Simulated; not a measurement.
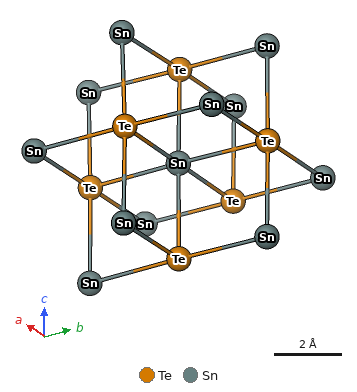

A defect cell of composition Te32Sn31 (cell charge +1), before the relaxation. A ball-and-stick model of the atoms within 5.0 Å of the atom that moves most (axes of the cell of the calculation), seen from a free direction.

Level of theory: DFT, PBEsol, PAW, plane waves.

Settings: plane-wave cutoff 420 eV; k-point mesh 1 × 1 × 1; mesh shifted by (0.25, 0.25, 0.25); collinear spin; atoms relaxed in a fixed cell; force threshold 0.03 eV/Å; at most 80 steps.

```xyz
63
Lattice="12.5690 0.0000 0.0000 0.0000 12.5690 0.0000 0.0000 0.0000 12.5690" Properties=species:S:1:pos:R:3 pbc="T T T"
Te    3.1435    0.0097    0.0274
Te    3.1105   12.5654    6.2911
Te    3.1338    6.3202   12.5532
Te    3.1424    6.3229    6.2692
Te    9.3834    0.0167    0.0357
Te    9.4099   12.5656    6.2758
Te    9.4011    6.3080   12.5598
Te    9.4552    6.3145    6.2864
Te    0.0068    3.1461   12.5593
Te   12.5650    3.1496    6.2732
Te   12.5651    9.4216    0.0020
Te   12.5672    9.4271    6.3272
Te    6.2496    3.1453    0.0151
Te    6.2532    3.1473    6.2911
Te    6.2628    9.4211   12.5446
Te    6.2527    9.4648    6.2839
Te   12.5688   12.5644    3.1556
Te    0.0309    0.0434    9.4091
Te   12.5559    6.2746    3.1597
Te   12.5462    6.3246    9.4591
Te    6.2693    0.0024    3.1199
Te    6.2968   12.5340    9.4108
Te    6.2773    6.2968    3.1543
Te    6.2936    6.2699    9.4269
Te    3.1568    3.1774    3.1693
Te    3.1532    3.1666    9.3930
Te    3.1698    9.4067    3.1404
Te    3.1184    9.4165    9.4085
Te    9.3993    3.1679    3.1566
Te    9.4178    3.1594    9.4114
Te    9.4288    9.4048    3.1588
Te    9.4138    9.4327    9.4449
Sn    0.0237   12.5656    0.0243
Sn   12.5499   12.5652    6.2805
Sn    0.0067    6.2389   12.5627
Sn   12.5510    6.2831    6.2752
Sn    6.2460    0.0388    0.0418
Sn    6.2993    0.0119    6.3094
Sn    6.2579    6.2787    0.0026
Sn    3.1442    3.1538    0.0286
Sn    3.1542    3.1447    6.3016
Sn    3.1430    9.4178   12.5655
Sn    3.1555    9.4387    6.2560
Sn    9.4449    3.1131   12.5537
Sn    9.4209    3.1461    6.2528
Sn    9.4448    9.4258   12.5690
Sn    9.4376    9.4186    6.2755
Sn    3.1652    0.0002    3.1551
Sn    3.0953    0.0004    9.4602
Sn    3.1786    6.2881    3.1458
Sn    3.1486    6.2267    9.4116
Sn    9.4370    0.0055    3.1043
Sn    9.4252    0.0008    9.4444
Sn    9.4420    6.2934    3.1295
Sn    9.4325    6.2831    9.4568
Sn    0.0272    3.1247    3.1314
Sn   12.5526    3.1200    9.4155
Sn   12.5575    9.3848    3.1264
Sn    0.0314    9.4323    9.4157
Sn    6.2738    3.1474    3.1603
Sn    6.2953    3.1544    9.4226
Sn    6.3055    9.3964    3.1751
Sn    6.3148    9.4548    9.4209
```

Question: Predict the outcome.

Answer: The largest move is that of Sn55, 0.10 Å along [−2 0 −3]. By element the largest moves are Sn 0.10 Å, Te 0.06 Å. The cell stays as it was. Near-neighbour distances that change, for instance: Te7–Sn55 3.103 → 3.192 Å, Te24–Sn63 3.185 → 3.099 Å, Te20–Sn55 3.114 → 3.192 Å, Te8–Sn55 3.171 → 3.094 Å. Among the angles between lasting bonds that change: Te7–Sn55–Te20 90.5° → 88.1°, Te7–Sn55–Te30 91.3° → 89.1°. Over 3 geometry steps the energy falls by 0.220 eV per cell of the calculation. The largest force component goes from 0.27 to 0.028 eV/Å. The program noted that the starting moments weren't kept. The run took 16 s on 1 × NVIDIA GB300 Max-Q with 8 threads of Arm Neoverse-V2, peak memory 2.6 GiB.

The end point in the same view:

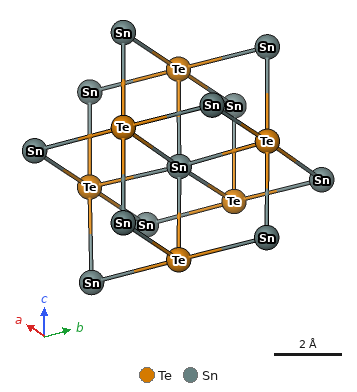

Limits of the set-up: the cell is charged, on a uniform background, and energies carry no finite-size correction.
